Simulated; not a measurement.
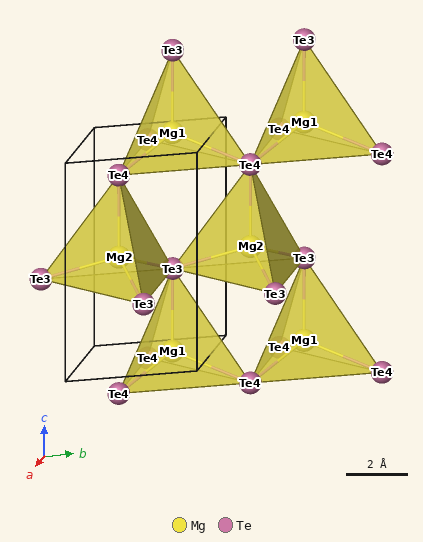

Fig. 1: The structure as given in the input (polyhedral view of the cell of the calculation, repeated 1 × 2 × 1, seen slightly off an axis; polyhedra are completed across the faces of the cell; atoms are numbered from 1 in the order of the input).

## What a change does: band-structure calculation on MgTe

System: MgTe (P2₁, 4 atoms in the cell).
Method of run A: DFT, PBE, plane waves, PAW, no spin polarisation.

The structure was built on a prototype by a generator. The geometry comes from this level: r2SCAN (a point of a series of strains). Text and figures count atoms from 1; the logs count them from 0 in places.

**Input, run A**
```yaml
crystal:
  lattice:
    - [4.5776356501, 0.0457763565, 0.0]
    - [-2.2491743374, 3.941460584, 0.0]
    - [0.0, 0.0, 7.4550892427]
  atoms:
    - { symbol: Mg, position: [0.3340399151, 0.6665978719, -0.0006067034] }
    - { symbol: Mg, position: [0.6659600849, 0.3334021281, 0.4993932966] }
    - { symbol: Te, position: [0.3279833204, 0.6668489072, 0.3756067034] }
    - { symbol: Te, position: [0.6720166796, 0.3331510928, 0.8756067034] }
kpoints:
  mp_grid: { grid: [6, 6, 4] }
  band_path:
    path:
      - [0.0, 0.0, 0.0]
      - [0.5, 0.0, 0.0]
      - [0.3333333333, 0.3333333333, 0.0]
      - [0.0, 0.0, 0.5]
      - [0.5, 0.0, 0.5]
      - [0.3333333333, 0.3333333333, 0.5]
    npoints: 1
hamiltonian:
  xc: pbe
scf:
  occupations: { method: fermi_dirac, width: 0.02 }
  n_extra_bands: 5
output:
  forces: true
  stress: true
  eigenvalues: true
```

Launched with:
```bash
dft run input.yaml --threads 2 --pin off --max-ram 2211MiB --backend cpu --events-out ev --progress --plain --runs-dir out
```

Hardware: 2 threads of an x86-64 CPU, shared host.

**Output, shortened to warnings, some set-up lines, iterations and results (run A)**
```
Basis set: ecut = 420 eV, 2655 PW (Γ), exchange–correlation on 64×64×100 points (8 copies of the dense FFT grid, shifted against one another)
Symmetry: 2 space group operations
k-points: 60 of 144 (time reversal used)
Initial density: superposition of atomic densities (neutral atoms: chi_scale 0, normalization atom), corrected by the library's trained network
[...]
SCF iter   1: F=—  HF=-17811.044799 eV  |F-HF|=—  |Δ(HF+E_count)|=         —  Δρ=8.14e-4  dr2=1.81e-3  ethr=1.77e-3  ⟨swp⟩=8.3  Hψ=9021  notcnv=0
SCF iter   2: F=—  HF=-17811.042554 eV  |F-HF|=—  |Δ(HF+E_count)|=   2.24e-3  Δρ=5.10e-4  dr2=7.85e-4  ethr=3.47e-6  ⟨swp⟩=2.7  Hψ=3847  notcnv=0  defer=52
SCF iter   3: F=—  HF=-17811.042485 eV  |F-HF|=—  |Δ(HF+E_count)|=   6.97e-5  Δρ=2.51e-4  dr2=7.69e-5  ethr=1.51e-6  ⟨swp⟩=2.9  Hψ=3535  notcnv=0  defer=52
SCF iter   4: F=—  HF=-17811.042424 eV  |F-HF|=—  |Δ(HF+E_count)|=   6.03e-5  Δρ=1.05e-4  dr2=1.66e-5  ethr=1.48e-7  ⟨swp⟩=2.0  Hψ=3282  notcnv=0  defer=52
SCF iter   5: F=—  HF=-17811.042424 eV  |F-HF|=—  |Δ(HF+E_count)|=   5.36e-7  Δρ=1.96e-5  dr2=8.43e-7  ethr=3.19e-8  ⟨swp⟩=2.0  Hψ=3299  notcnv=0  defer=52
SCF iter   6: F=-17811.042425 eV  HF=-17811.042425 eV  |F-HF|=2.74e-8  |Δ(HF+E_count)|=   8.85e-7  Δρ=5.42e-6  dr2=4.77e-8  ethr=1.92e-10  ⟨swp⟩=8.2  Hψ=9651  notcnv=0
SCF 1 converged in 6 iterations: F = -17811.042425 eV  dr2 = 4.77e-8
NSCF: frozen V_eff on 6 k-points
SCF converged after 6 iterations
Free energy (F): -17811.042425 eV
Harris-Foulkes:  -17811.042425 eV  (|F-HF|=2.74e-8)
Internal energy: -17811.042425 eV  (E = F + TS)
E sigma→0 (E₀):  -17811.042425 eV
Fermi energy:    5.555972 eV
--- Per-component energies (eV) ---
  E_band       = -1337.191992
  E_kinetic    = 512.669096
  E_local      = -6636.605912  (includes V_loc(G=0)·N_el)
  E_nonlocal   = -428.226753
  E_hartree    = 3158.861355
  E_xc         = -306.449735
  E_vxc        = -282.983125  (∫ρ·V_xc dr)
  E_paw        = -9911.608436  (= ΣΔE_a)
  E_vpaw       = -819.783147  (= ΣTr[D̂ρ^β])
  E_aug_tail   = -0.000367  (compensation charges beyond the density's cutoff)
  E_ewald      = -4199.681673
  E_smearing   = -0.000000  (= −TS)
  E_closure    = -0.000000  (closes the sum)
  Σ components = -17811.042425   (vs F -17811.042425, Δ=0.00e0)
--- Forces (eV/Å), atoms counted from 1 ---
  atom   1  Mg    -0.00044041     0.00004707    -0.00206608
  atom   2  Mg     0.00044041    -0.00004707    -0.00206608
  atom   3  Te    -0.00124467     0.00017231     0.00200642
  atom   4  Te     0.00124467    -0.00017231     0.00200642
  max |Σ_I F_I| component: 1.19e-4 eV/Å
--- Stress (GPa, compression-positive) ---
        0.688020      -0.232363       0.000000
       -0.232363       0.703054       0.000000
        0.000000       0.000000       0.662335
  P = ⅓ Tr σ = 0.6845 GPa (6.845 kbar)
```

The input of run B differs as follows (lines with − go, lines with + come):
```diff
-  xc: pbe
+  xc: r2scan
-  occupations: { method: fermi_dirac, width: 0.02 }
+  occupations: { method: fixed }
```

What does this change do to the results?

The total energies belong to different methods, so their difference says nothing on which is more stable or more accurate. The gap on the mesh goes from 2.42 to 3.12 eV. The pressure goes from 0.68 to −0.01 GPa. The functional changes from PBE to r2SCAN. The number of SCF iterations is the same. The default cutoff goes from 420 to 500 eV with the change. The plane waves at Γ go from 2655 to 3427.

**Output, shortened to warnings, some set-up lines, iterations and results (run B)**
```
Basis set: ecut = 500 eV, 3427 PW (Γ), exchange–correlation on 144×144×240 points (64 copies of the dense FFT grid, shifted against one another)
Symmetry: 2 space group operations
k-points: 60 of 144 (time reversal used)
Initial density: superposition of atomic densities (neutral atoms: chi_scale 0, normalization atom), corrected by the library's trained network
[...]
SCF iter   1: F=—  HF=-17846.659593 eV  |F-HF|=—  |Δ(HF+E_count)|=         —  Δρ=4.56e-3  dr2=1.30e-2  dr2_τ=3.33e-3  ethr=1.77e-3  ⟨swp⟩=5.0  Hψ=6706  notcnv=0  defer=170
SCF iter   2: F=—  HF=-17846.700189 eV  |F-HF|=—  |Δ(HF+E_count)|=   4.06e-2  Δρ=2.09e-3  dr2=5.72e-3  dr2_τ=9.02e-5  ethr=2.51e-5  ⟨swp⟩=3.0  Hψ=4141  notcnv=0  defer=180
SCF iter   3: F=—  HF=-17846.700902 eV  |F-HF|=—  |Δ(HF+E_count)|=   7.14e-4  Δρ=5.93e-4  dr2=7.25e-4  dr2_τ=1.42e-5  ethr=1.10e-5  ⟨swp⟩=3.0  Hψ=3488  notcnv=0  defer=180
SCF iter   4: F=—  HF=-17846.700968 eV  |F-HF|=—  |Δ(HF+E_count)|=   6.59e-5  Δρ=1.00e-4  dr2=2.11e-5  dr2_τ=1.74e-7  ethr=1.39e-6  ⟨swp⟩=2.0  Hψ=2298  notcnv=0  defer=180
SCF iter   5: F=—  HF=-17846.700957 eV  |F-HF|=—  |Δ(HF+E_count)|=   1.11e-5  Δρ=1.86e-5  dr2=4.98e-7  dr2_τ=1.77e-8  ethr=4.06e-8  ⟨swp⟩=2.0  Hψ=2280  notcnv=0  defer=69
SCF iter   6: F=-17846.700957 eV  HF=-17846.700957 eV  |F-HF|=1.56e-8  |Δ(HF+E_count)|=   3.79e-7  Δρ=4.71e-6  dr2=3.69e-8  dr2_τ=5.99e-10  ethr=1.92e-10  ⟨swp⟩=12.4  …
SCF 1 converged in 6 iterations: F = -17846.700957 eV  dr2 = 3.69e-8
NSCF: frozen V_eff on 6 k-points
SCF converged after 6 iterations
Free energy (F): -17846.700957 eV
Harris-Foulkes:  -17846.700957 eV  (|F-HF|=1.56e-8)
Internal energy: -17846.700957 eV  (E = F + TS)
E sigma→0 (E₀):  -17846.700957 eV
Fermi energy:    4.089934 eV
--- Per-component energies (eV) ---
  E_band       = -1391.772639
  E_kinetic    = 511.437142
  E_local      = -6639.021572  (includes V_loc(G=0)·N_el)
  E_nonlocal   = -427.863296
  E_hartree    = 3160.438566
  E_xc         = -284.811304
  E_vxc        = -301.922630  (∫ρ·V_xc dr)
  E_paw        = -9967.716033  (= ΣΔE_a)
  E_vpaw       = -873.911814  (= ΣTr[D̂ρ^β])
  E_aug_tail   = -0.000082  (compensation charges beyond the density's cutoff)
  E_vtau       = 18.638238  (kinetic-family band-sum trace: ∫τ·v_τ [+ j·A + Jᵃ·Aᵃ] dr)
  E_ewald      = -4199.681673
  E_core_change = 0.517295  (= ΣΔE_core)
  E_smearing   = -0.000000  (= −TS)
  E_closure    = -0.000000  (closes the sum)
  Σ components = -17846.700957   (vs F -17846.700957, Δ=0.00e0)
--- Forces (eV/Å), atoms counted from 1 ---
  atom   1  Mg     0.00010008     0.00008536     0.00001898
  atom   2  Mg    -0.00010008    -0.00008536     0.00001898
  atom   3  Te     0.00111425     0.00019653    -0.00001700
  atom   4  Te    -0.00111425    -0.00019653    -0.00001700
  max |Σ_I F_I| component: 3.96e-6 eV/Å
--- Stress (GPa, compression-positive) ---
       -0.020132      -0.256116       0.000000
       -0.256116      -0.003466       0.000000
        0.000000       0.000000      -0.014535
  P = ⅓ Tr σ = -0.0127 GPa (-0.127 kbar)
```

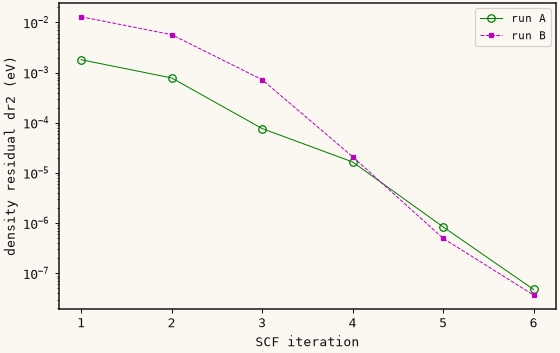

Fig. 2: Convergence of the two runs: density residual dr2 against the SCF iteration. Run A takes 6 iterations in all, and run B takes 6.

**The two runs side by side**

```csv
quantity,run A,run B
outcome,converged,converged
free energy per atom (eV),−4452.7606,−4461.6752
gap on the mesh (eV),2.42,3.12
pressure (GPa),0.68,−0.01
largest force (eV/Å),0.002,0.001
SCF iterations,6,6
irreducible k-points,60,60
plane waves at Γ,2655,3427
wall time (shared host),5.8 s,11 s
```
